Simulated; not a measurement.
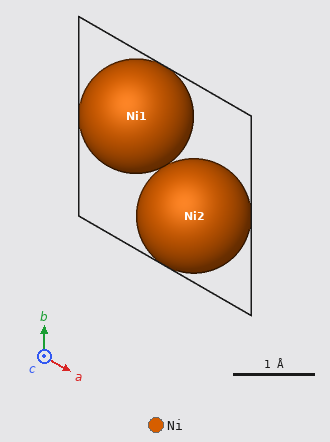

Figure 1. The structure as given in the input (spheres-only view of the cell of the calculation, along the c axis; atoms are numbered from 1 in the order of the input).

## Single-point calculation of Ni (part 1 of 2)

Ni (2 atoms in the cell), computed with DFT HSE06, scalar-relativistic, plane waves, PAW, spin-polarised (unnamed code).

The structure was made by a generator; it need not be a known phase. Figures and captions count atoms from 1; the log counts them from 0 in places.

### Input
```yaml
crystal:
  lattice:
    - [2.4863343808, 0.0, 0.0]
    - [-1.2431671904, 2.153228736, 0.0]
    - [0.0, 0.0, 4.0807274189]
  atoms:
    - { symbol: Ni, position: [0.3333333333, 0.6666666667, 0.75], spin: 0.8 }
    - { symbol: Ni, position: [0.6666666667, 0.3333333333, 0.25], spin: 0.8 }
basis:
  ecutwfc: 600
  ecutrho_ratio: 5
kpoints:
  mp_grid: { grid: [10, 10, 6] }
hamiltonian:
  xc: hse06
scf:
  occupations: { method: gaussian, width: 0.05 }
output:
  forces: true
  stress: true
  eigenvalues: true
  populations: true
magnetization:
  spin_polarized: true
```

### The program's output
```
Warning: output.stress: scf.convergence.dr2_threshold = 1e-7 eV (the SCF's general default) is looser than the 2e-10 eV advised for a printed stress (1e-10 eV for each atom of the cell: 2). What an SCF threshold leaves in a stress goes as its square root, and in the free energy as the threshold itself, and one threshold admits the most on a small cell: of the crystals measured, under no hybrid functional and no lock of the moments, on runs that ended without the residual-converged pass, on stresses that held no estimate of that error, the worst erred by over 100 MPa in a component at 1e-7 eV an atom and by under 5 at 1e-10. Set scf.convergence.dr2_threshold to 2e-10 eV or tighter. The threshold is an SCF's pass mark: one that does not reach it within its budget of iterations ends unconverged, or closes short of it on a stop that the run arms, and scf.convergence.dr2_threshold's page says what that costs each kind of run
Warning: output.stress: scf.exx.energy_threshold = 1e-6 eV is looser than the 2e-8 eV advised for a stress under a hybrid functional (1e-8 eV for each atom of the cell: 2). Every SCF of the exchange loop can meet its threshold on dr2 while the loop round them stops early: no threshold on dr2 bounds what that leaves in the stress. Set scf.exx.energy_threshold to 2e-8 eV or tighter. The threshold is the loop's pass mark: a loop that does not reach it within its budget of cycles ends unconverged, and scf.exx.energy_threshold's page has the law
Engine: dft, x86_64-unknown-linux-gnu
Pseudopotentials: kind: paw
Pseudopotential: Ni, paw, valence charge 18, recommended cutoff 420 eV (normal), Ni.paw
Functional definition: HSE06
  parameter a = 0.25
  parameter omega = 0.11/bohr
  exchange = pbe_x - a*pbe_x_sr(omega) + a*exact_x_sr(omega)
  correlation = pbe_c
Crystal: 2 atoms, lattice volume = 21.847 Å³
Basis set: ecut = 600 eV, 701 PW (Γ), exchange–correlation on 48×48×80 points (8 copies of the dense FFT grid, shifted against one another)
Bands: 23, of which v1, the nominal top of the filled ones, is band 18 counted from 1 (17 counted from 0)
Symmetry: 24 space group operations
Space group: P63/mmc (ITA 194), of the structure as read, at distance tolerance 2.8e-5 Å
Magnetic group: BNS 194.263 (UNI 1493), of the structure as read, at distance tolerance 2.8e-5 Å
k-points: 56 of 600
Non-local potential: Ni, projectors of the file, l = 0: 3, l = 1: 2, l = 2: 3, l = 3: 1
PAW form: soft (Blöchl's): semilocal exchange-correlation on the pseudo side does not see the compensation charge
PAW frozen core: Ni, regenerated for the run's functional, and the local potential with it (the file was generated under x = pbe(κ = 0.804, μ = 0.2195149727645171), c = pbe(β = 0.06672455060314922))
PAW one-centre angular grid: Ni, 590 points (default); XC on 96 Gauss nodes
Initial density: superposition of atomic densities (chi_scale 0.1, normalization cell)
Starting moments: Σ|m| = 1.6 μB on 2 of 2 sites
Initial wavefunctions: pseudopotential atomic-orbital guess
Functional: x = pbe(κ = 0.804, μ = 0.2195149727645171), c = pbe(β = 0.06672455060314922), warm-up for x = pbe(κ = 0.804, μ = 0.2195149727645171) + 0.25 (exact − pbe) at short range (hse, ω = 0.20786987370883472 Å⁻¹), c = pbe(β = 0.06672455060314922); HSE06 as pw.x's `hse` composes it (authors' and Libxc's form: `xc: wpbeh`)
iter 1 solved again at ethr=2.49e-4 eV; its pass at ethr=1.00e-1 eV (dr2=8.98e-2 eV) is discarded
SCF iter   1: F=—  HF=-11679.370726 eV  |F-HF|=—  |Δ(HF+E_count)|=         —  Δρ=2.06e-2 (↑2.06e-2 ↓1.35e-2)  dr2=9.70e-2  dr2_m=1.33e-2  M=1.358 μB ∫|m|=1.418 μB  β_m=0.30  ethr=2.49e-4  ⟨swp⟩=5.6  Hψ=17234  notcnv=0
preconditioner: auto → none  [metal: Δε(μ)=0.003 eV  Ē_g=10.081 eV  σ=0.050 eV  W_gap=0.04  n_scr=8 (ndim 8)  ℏωp=35.5 eV  f_vac=0.000  D(μ)=4.32/eV (n_scr^D=84)  sad-step TF]
SCF iter   2: F=—  HF=-11679.386630 eV  |F-HF|=—  |Δ(HF+E_count)|=   1.59e-2  Δρ=1.34e-2 (↑1.34e-2 ↓7.74e-3)  dr2=3.29e-2  dr2_m=8.69e-3  M=1.358 μB ∫|m|=1.438 μB  β_m=0.30  ethr=2.49e-4  ⟨swp⟩=2.1  Hψ=5168  notcnv=0  defer=4
SCF iter   3: F=—  HF=-11679.394423 eV  |F-HF|=—  |Δ(HF+E_count)|=   7.79e-3  Δρ=8.07e-3 (↑8.07e-3 ↓4.54e-3)  dr2=6.50e-3  dr2_m=6.18e-3  M=1.357 μB ∫|m|=1.459 μB  β_m=0.30  ethr=9.13e-5  ⟨swp⟩=3.2  Hψ=5859  notcnv=0  defer=4
iter 4 solved again at ethr=1.17e-6 eV; its pass at ethr=1.80e-5 eV (dr2=4.22e-4 eV) is discarded
SCF iter   4: F=—  HF=-11679.395037 eV  |F-HF|=—  |Δ(HF+E_count)|=   6.15e-4  Δρ=5.09e-3 (↑5.09e-3 ↓4.46e-3)  dr2=4.43e-4  dr2_m=4.42e-3  M=1.357 μB ∫|m|=1.473 μB  β_m=1.00  ethr=1.17e-6  ⟨swp⟩=3.8  Hψ=11296  notcnv=0
SCF iter   5: F=—  HF=-11679.399409 eV  |F-HF|=—  |Δ(HF+E_count)|=   4.37e-3  Δρ=3.99e-3 (↑9.69e-4 ↓3.99e-3)  dr2=1.01e-3  dr2_m=1.18e-3  M=1.356 μB ∫|m|=1.511 μB  β_m=1.00  ethr=1.17e-6  ⟨swp⟩=4.5  Hψ=7852  notcnv=0
SCF iter   6: F=—  HF=-11679.400470 eV  |F-HF|=—  |Δ(HF+E_count)|=   1.06e-3  Δρ=1.63e-3 (↑1.71e-4 ↓1.63e-3)  dr2=2.99e-4  dr2_m=1.27e-4  M=1.357 μB ∫|m|=1.524 μB  β_m=1.00  ethr=1.17e-6  ⟨swp⟩=3.4  Hψ=6231  notcnv=0
SCF iter   7: F=—  HF=-11679.401678 eV  |F-HF|=—  |Δ(HF+E_count)|=   1.21e-3  Δρ=8.89e-4 (↑3.01e-4 ↓8.89e-4)  dr2=1.39e-4  dr2_m=1.89e-5  M=1.357 μB ∫|m|=1.528 μB  β_m=0.30  ethr=8.29e-7  ⟨swp⟩=2.0  Hψ=4638  notcnv=0
Mixer restart at iter 7: flushing history
spin-set hold released at iteration 7 (site moments contracting): the magnetisation degrees of freedom join the quasi-Newton model from the next iteration; the mixer history was flushed
SCF iter   8: F=—  HF=-11679.402655 eV  |F-HF|=—  |Δ(HF+E_count)|=   9.76e-4  Δρ=6.31e-4 (↑2.39e-4 ↓6.31e-4)  dr2=1.80e-5  dr2_m=3.17e-5  M=1.358 μB ∫|m|=1.531 μB  β_m=0.65  ethr=3.86e-7  ⟨swp⟩=3.5  Hψ=5278  notcnv=0
SCF iter   9: F=—  HF=-11679.403941 eV  |F-HF|=—  |Δ(HF+E_count)|=   1.29e-3  Δρ=1.90e-3 (↑1.28e-3 ↓1.90e-3)  dr2=1.18e-3  dr2_m=2.09e-5  M=1.359 μB ∫|m|=1.539 μB  β_m=0.47  ethr=5.01e-8  ⟨swp⟩=4.8  Hψ=9055  notcnv=0
SCF iter  10: F=—  HF=-11679.403694 eV  |F-HF|=—  |Δ(HF+E_count)|=   2.47e-4  Δρ=3.10e-4 (↑3.10e-4 ↓2.92e-4)  dr2=1.69e-6  dr2_m=1.62e-5  M=1.359 μB ∫|m|=1.539 μB  β_m=0.71  ethr=5.01e-8  ⟨swp⟩=5.0  Hψ=8733  notcnv=0
SCF iter  11: F=—  HF=-11679.403705 eV  |F-HF|=—  |Δ(HF+E_count)|=   1.13e-5  Δρ=1.10e-4 (↑1.10e-4 ↓7.95e-5)  dr2=5.42e-7  dr2_m=1.52e-6  M=1.359 μB ∫|m|=1.540 μB  β_m=0.86  ethr=4.68e-9  ⟨swp⟩=4.0  Hψ=6813  notcnv=0
SCF iter  12: F=—  HF=-11679.403706 eV  |F-HF|=—  |Δ(HF+E_count)|=   8.98e-7  Δρ=4.79e-5 (↑4.79e-5 ↓3.34e-5)  dr2=7.22e-7  dr2_m=1.69e-8  M=1.359 μB ∫|m|=1.541 μB  β_m=0.89  ethr=1.51e-9  ⟨swp⟩=3.5  Hψ=5952  notcnv=0
SCF iter  13: F=—  HF=-11679.403706 eV  |F-HF|=—  |Δ(HF+E_count)|=   1.37e-7  Δρ=8.58e-6 (↑3.93e-6 ↓8.58e-6)  dr2=5.08e-9  dr2_m=3.59e-9  M=1.359 μB ∫|m|=1.541 μB  β_m=0.75  ethr=1.51e-9  ⟨swp⟩=3.4  Hψ=5493  notcnv=0
SCF iter  14: F=-11679.403706 eV  HF=-11679.403706 eV  |F-HF|=2.31e-10  |Δ(HF+E_count)|=   3.62e-9  Δρ=1.22e-6 (↑1.22e-6 ↓1.13e-6)  dr2=3.81e-10  dr2_m=1.18e-10  M=1.359 μB ∫|m|=1.541 μB  ethr=1.41e-11  ⟨swp⟩=4.4  Hψ=7487  notcnv=0
SCF 1 converged in 14 iterations: F = -11679.403706 eV  dr2 = 3.81e-10
  greatest PAW one-centre occupation: 1.001 electrons in one spin orbital (limit 2), on the Ni atom at site 0 (counted from 0), in its partial waves of l = 1
Initial density: handed on by an earlier stage of this run
Starting moments: Σ|m| = 1.6 μB on 2 of 2 sites; this step starts from the density that it was given
Initial wavefunctions: those handed on with the density
Functional: x = pbe(κ = 0.804, μ = 0.2195149727645171) + 0.25 (exact − pbe) at short range (hse, ω = 0.20786987370883472 Å⁻¹), c = pbe(β = 0.06672455060314922); HSE06 as pw.x's `hse` composes it (authors' and Libxc's form: `xc: wpbeh`)
Exchange kernel: α = 0.2500, screened, ω = 0.2079 Å⁻¹, Wigner–Seitz truncation, v(0) = 1046.8045 eV·Å³, q-mesh 10×10×6, nearest image of the exchange supercell L = 24.48 Å, pair-density grid 15×15×24, without the augmentation charges, whose exchange is taken in its separable form by FFT convolution over the k-point mesh (sized by the pseudopotential files, 18×18×36 at the most), smooth part of the exact exchange by density-matrix convolution
Frozen-core exchange: fock
iter 1 solved again at ethr=9.90e-4 eV; its pass at ethr=1.00e-1 eV (dr2=3.56e-1 eV) is discarded
SCF iter   1: F=—  HF=-11675.000459 eV  |F-HF|=—  |Δ(HF+E_count)|=         —  Δρ=4.20e-2 (↑4.20e-2 ↓1.73e-2)  dr2=5.13e-1  dr2_m=4.99e-2  M=1.395 μB ∫|m|=1.754 μB  β_m=0.30  ethr=9.90e-4  ⟨swp⟩=2.3  Hψ=10342  notcnv=0
Mixer restart at iter 1: flushing history
preconditioner: auto → none  [metal: Δε(μ)=0.007 eV  Ē_g=12.134 eV  σ=0.050 eV  W_gap=0.08  n_scr=8 (ndim 8)  ℏωp=35.5 eV  f_vac=0.000  D(μ)=2.85/eV (n_scr^D=36)]
SCF iter   2: F=—  HF=-11674.941699 eV  |F-HF|=—  |Δ(HF+E_count)|=   5.88e-2  Δρ=1.80e-2 (↑1.22e-2 ↓1.80e-2)  dr2=9.05e-2  dr2_m=4.27e-2  M=1.421 μB ∫|m|=1.815 μB  β_m=0.30  ethr=9.90e-4  ⟨swp⟩=3.0  Hψ=5850  notcnv=0
SCF iter   3: F=—  HF=-11674.937500 eV  |F-HF|=—  |Δ(HF+E_count)|=   4.20e-3  Δρ=1.33e-2 (↑1.33e-2 ↓7.74e-3)  dr2=1.04e-1  dr2_m=1.92e-2  M=1.403 μB ∫|m|=1.814 μB  β_m=0.50  ethr=9.36e-6  ⟨swp⟩=4.0  Hψ=8709  notcnv=0
SCF iter   4: F=—  HF=-11674.944232 eV  |F-HF|=—  |Δ(HF+E_count)|=   6.73e-3  Δρ=1.36e-2 (↑1.20e-3 ↓1.36e-2)  dr2=1.10e-1  dr2_m=8.70e-3  M=1.432 μB ∫|m|=1.856 μB  β_m=0.44  ethr=9.36e-6  ⟨swp⟩=4.2  Hψ=8459  notcnv=0
SCF iter   5: F=—  HF=-11674.938504 eV  |F-HF|=—  |Δ(HF+E_count)|=   5.73e-3  Δρ=1.72e-3 (↑1.33e-3 ↓1.72e-3)  dr2=9.89e-2  dr2_m=4.52e-4  M=1.412 μB ∫|m|=1.854 μB  β_m=0.63  ethr=9.36e-6  ⟨swp⟩=4.0  Hψ=8603  notcnv=0
SCF iter   6: F=—  HF=-11674.938581 eV  |F-HF|=—  |Δ(HF+E_count)|=   7.73e-5  Δρ=6.62e-4 (↑4.29e-4 ↓6.62e-4)  dr2=1.49e-4  dr2_m=3.41e-6  M=1.414 μB ∫|m|=1.860 μB  β_m=0.67  ethr=1.54e-7  ⟨swp⟩=3.5  Hψ=6416  notcnv=0
SCF iter   7: F=—  HF=-11674.938556 eV  |F-HF|=—  |Δ(HF+E_count)|=   2.51e-5  Δρ=5.18e-5 (↑3.98e-5 ↓5.18e-5)  dr2=7.63e-7  dr2_m=2.49e-8  M=1.412 μB ∫|m|=1.859 μB  β_m=0.76  ethr=1.54e-7  ⟨swp⟩=3.6  Hψ=5272  notcnv=0
SCF iter   8: F=—  HF=-11674.938557 eV  |F-HF|=—  |Δ(HF+E_count)|=   8.42e-7  Δρ=1.51e-5 (↑1.51e-5 ↓1.37e-5)  dr2=1.18e-7  dr2_m=1.96e-9  M=1.412 μB ∫|m|=1.859 μB  β_m=0.77  ethr=2.12e-9  ⟨swp⟩=4.8  Hψ=8353  notcnv=0
SCF iter   9: F=-11674.938557 eV  HF=-11674.938557 eV  |F-HF|=3.50e-9  |Δ(HF+E_count)|=   2.87e-8  Δρ=4.14e-6 (↑4.14e-6 ↓2.59e-6)  dr2=6.43e-9  dr2_m=1.81e-10  M=1.412 μB ∫|m|=1.859 μB  ethr=3.28e-10  ⟨swp⟩=2.2  Hψ=4716  notcnv=0
SCF 2 converged in 9 iterations: F = -11674.938557 eV  dr2 = 6.43e-9
[... from here on the iterations of each SCF are left out, up to the last one ...]
hybrid outer 1: dexx = +7.963e-2 eV, tail = 3.53e-1 eV
Exchange kernel: α = 0.2500, screened, ω = 0.2079 Å⁻¹, Wigner–Seitz truncation, v(0) = 1046.8045 eV·Å³, q-mesh 10×10×6, nearest image of the exchange supercell L = 24.48 Å, pair-density grid 15×15×24, without the augmentation charges, whose exchange is taken in its separable form by FFT convolution over the k-point mesh (sized by the pseudopotential files, 18×18×36 at the most), smooth part of the exact exchange by density-matrix convolution
Frozen-core exchange: fock
preconditioner: auto → none  [metal: Δε(μ)=0.040 eV  Ē_g=12.073 eV  σ=0.050 eV  W_gap=0.39  n_scr=8 (ndim 8)  ℏωp=35.5 eV  f_vac=0.000  D(μ)=0.82/eV (n_scr^D=2)]
SCF 3 converged in 8 iterations: F = -11675.094880 eV  dr2 = 6.02e-10
  Residual-converged pass: ⟨swp⟩=3.0  Hψ=6536  notcnv=0  max |occ|·‖R‖ = 2.3e-6 eV (tolerance 2.4e-6 eV)  dr2=4.55e-10  dr2_m=6.75e-11  dr2_onsite=1.53e-10  max |Δocc| = 1.3e-11
hybrid outer 2: dexx = +6.194e-2 eV, tail = 5.04e-1 eV, magnetization grown 1.0527 times (not accepted), Δε = 3.72e-1 eV (about 5.33e-1 eV left of the loop's levels)
Exchange kernel: α = 0.2500, screened, ω = 0.2079 Å⁻¹, Wigner–Seitz truncation, v(0) = 1046.8045 eV·Å³, q-mesh 10×10×6, nearest image of the exchange supercell L = 24.48 Å, pair-density grid 15×15×24, without the augmentation charges, whose exchange is taken in its separable form by FFT convolution over the k-point mesh (sized by the pseudopotential files, 18×18×36 at the most), smooth part of the exact exchange by density-matrix convolution
Frozen-core exchange: fock
preconditioner: auto → none  [metal: Δε(μ)=0.051 eV  Ē_g=12.134 eV  σ=0.050 eV  W_gap=0.47  n_scr=8 (ndim 8)  ℏωp=35.5 eV  f_vac=0.000  D(μ)=0.95/eV (n_scr^D=2)]
SCF 4 converged in 8 iterations: F = -11675.191922 eV  dr2 = 4.46e-9
  Residual-converged pass: ⟨swp⟩=3.2  Hψ=6477  notcnv=0  max |occ|·‖R‖ = 2.4e-6 eV (tolerance 2.4e-6 eV)  dr2=4.09e-9  dr2_m=3.88e-10  dr2_onsite=2.00e-9  max |Δocc| = 2.1e-11
hybrid outer 3: dexx = +2.203e-2 eV, tail = 2.31e-1 eV, magnetization grown 1.0330 times (not accepted), Δε = 3.96e-1 eV (about 5.41e-1 eV left of the loop's levels), ΔF = 1.39e-17 eV/Å (tail 1.58e-16)
Exchange kernel: α = 0.2500, screened, ω = 0.2079 Å⁻¹, Wigner–Seitz truncation, v(0) = 1046.8045 eV·Å³, q-mesh 10×10×6, nearest image of the exchange supercell L = 24.48 Å, pair-density grid 15×15×24, without the augmentation charges, whose exchange is taken in its separable form by FFT convolution over the k-point mesh (sized by the pseudopotential files, 18×18×36 at the most), smooth part of the exact exchange by density-matrix convolution
Frozen-core exchange: fock
preconditioner: auto → none  [metal: Δε(μ)=0.037 eV  Ē_g=12.175 eV  σ=0.050 eV  W_gap=0.39  n_scr=8 (ndim 8)  ℏωp=35.5 eV  f_vac=0.000  D(μ)=1.39/eV (n_scr^D=22)]
SCF 5 converged in 8 iterations: F = -11675.229100 eV  dr2 = 2.71e-9
  Residual-converged pass: ⟨swp⟩=3.7  Hψ=5981  notcnv=0  max |occ|·‖R‖ = 2.4e-6 eV (tolerance 2.4e-6 eV)  dr2=2.59e-9  dr2_m=2.10e-10  dr2_onsite=9.22e-10  max |Δocc| = 1.2e-11
hybrid outer 4: dexx = +1.320e-2 eV, tail = 4.92e-2 eV, first dr2_mag = 9.34e-3 eV (risen), magnetization grown 1.0424 times (not accepted), Δε = 2.17e-1 eV (about 4.14e-1 eV left of the loop's levels), ΔF = 4.16e-17 eV/Å (tail 5.80e-16)
Exchange kernel: α = 0.2500, screened, ω = 0.2079 Å⁻¹, Wigner–Seitz truncation, v(0) = 1046.8045 eV·Å³, q-mesh 10×10×6, nearest image of the exchange supercell L = 24.48 Å, pair-density grid 15×15×24, without the augmentation charges, whose exchange is taken in its separable form by FFT convolution over the k-point mesh (sized by the pseudopotential files, 18×18×36 at the most), smooth part of the exact exchange by density-matrix convolution
Frozen-core exchange: fock
preconditioner: auto → none  [metal: Δε(μ)=0.005 eV  Ē_g=12.195 eV  σ=0.050 eV  W_gap=0.05  n_scr=8 (ndim 8)  ℏωp=35.5 eV  f_vac=0.000  D(μ)=1.29/eV (n_scr^D=10)]
SCF 6 converged in 7 iterations: F = -11675.252119 eV  dr2 = 1.11e-9
  Residual-converged pass: ⟨swp⟩=1.8  Hψ=2806  notcnv=0  max |occ|·‖R‖ = 2.4e-6 eV (tolerance 2.4e-6 eV)  dr2=1.11e-9  dr2_m=4.10e-10  dr2_onsite=2.58e-9  max |Δocc| = 8.8e-13
hybrid outer 5: dexx = +6.938e-3 eV, tail = 2.61e-2 eV, magnetization grown 1.0175 times (not accepted), Δε = 1.99e-1 eV (about 3.79e-1 eV left of the loop's levels), ΔF = 4.63e-17 eV/Å (tail 5.75e-16)
Exchange kernel: α = 0.2500, screened, ω = 0.2079 Å⁻¹, Wigner–Seitz truncation, v(0) = 1046.8045 eV·Å³, q-mesh 10×10×6, nearest image of the exchange supercell L = 24.48 Å, pair-density grid 15×15×24, without the augmentation charges, whose exchange is taken in its separable form by FFT convolution over the k-point mesh (sized by the pseudopotential files, 18×18×36 at the most), smooth part of the exact exchange by density-matrix convolution
Frozen-core exchange: fock
preconditioner: auto → none  [metal: Δε(μ)=0.027 eV  Ē_g=12.231 eV  σ=0.050 eV  W_gap=0.29  n_scr=8 (ndim 8)  ℏωp=35.5 eV  f_vac=0.000  D(μ)=1.45/eV (n_scr^D=22)]
SCF 7 converged in 8 iterations: F = -11675.264966 eV  dr2 = 2.19e-11
  Residual-converged pass: ⟨swp⟩=4.0  Hψ=7125  notcnv=0  max |occ|·‖R‖ = 2.4e-6 eV (tolerance 2.4e-6 eV)  dr2=2.98e-11  dr2_m=1.04e-9  dr2_onsite=1.32e-9  max |Δocc| = 3.5e-10
hybrid outer 6: dexx = +5.243e-3 eV, tail = 3.42e-2 eV, magnetization grown 1.0120 times (not accepted), Δε = 1.61e-1 eV (about 5.57e-1 eV left of the loop's levels), ΔF = 2.78e-17 eV/Å (tail 4.99e-16)
Exchange kernel: α = 0.2500, screened, ω = 0.2079 Å⁻¹, Wigner–Seitz truncation, v(0) = 1046.8045 eV·Å³, q-mesh 10×10×6, nearest image of the exchange supercell L = 24.48 Å, pair-density grid 15×15×24, without the augmentation charges, whose exchange is taken in its separable form by FFT convolution over the k-point mesh (sized by the pseudopotential files, 18×18×36 at the most), smooth part of the exact exchange by density-matrix convolution
Frozen-core exchange: fock
preconditioner: auto → none  [metal: Δε(μ)=0.005 eV  Ē_g=12.218 eV  σ=0.050 eV  W_gap=0.06  n_scr=8 (ndim 8)  ℏωp=35.5 eV  f_vac=0.000  D(μ)=2.21/eV (n_scr^D=34)]
SCF 8 converged in 8 iterations: F = -11675.274516 eV  dr2 = 1.28e-9
  Residual-converged pass: ⟨swp⟩=3.9  Hψ=7724  notcnv=0  max |occ|·‖R‖ = 2.4e-6 eV (tolerance 2.4e-6 eV)  dr2=5.95e-10  dr2_m=5.00e-10  dr2_onsite=8.31e-10  max |Δocc| = 9.6e-10
hybrid outer 7: dexx = +4.106e-3 eV, tail = 2.93e-2 eV, magnetization grown 1.0132 times (not accepted), Δε = 1.41e-1 eV (about 4.87e-1 eV left of the loop's levels), ΔF = 6.48e-17 eV/Å (tail 9.46e-16)
Exchange kernel: α = 0.2500, screened, ω = 0.2079 Å⁻¹, Wigner–Seitz truncation, v(0) = 1046.8045 eV·Å³, q-mesh 10×10×6, nearest image of the exchange supercell L = 24.48 Å, pair-density grid 15×15×24, without the augmentation charges, whose exchange is taken in its separable form by FFT convolution over the k-point mesh (sized by the pseudopotential files, 18×18×36 at the most), smooth part of the exact exchange by density-matrix convolution
Frozen-core exchange: fock
preconditioner: auto → none  [metal: Δε(μ)=0.022 eV  Ē_g=12.222 eV  σ=0.050 eV  W_gap=0.24  n_scr=8 (ndim 8)  ℏωp=35.5 eV  f_vac=0.000  D(μ)=2.67/eV (n_scr^D=36)]
SCF 9 converged in 7 iterations: F = -11675.284234 eV  dr2 = 6.35e-10
  Residual-converged pass: ⟨swp⟩=3.0  Hψ=6609  notcnv=0  max |occ|·‖R‖ = 2.4e-6 eV (tolerance 2.4e-6 eV)  dr2=4.26e-10  dr2_m=2.03e-10  dr2_onsite=7.68e-10  max |Δocc| = 3.8e-11
hybrid outer 8: dexx = +9.155e-3 eV, tail = inf eV, first dr2_mag = 5.55e-3 eV (risen), magnetization grown 1.0125 times (not accepted), Δε = 1.19e-1 eV (about 6.92e-1 eV left of the loop's levels), ΔF = 4.63e-17 eV/Å (tail inf)
```

Time and hardware: the HSE06 single point behind this (2 atoms in its input) took 2.2 min on 4 threads (processor not recorded). The unnamed code was a development build.
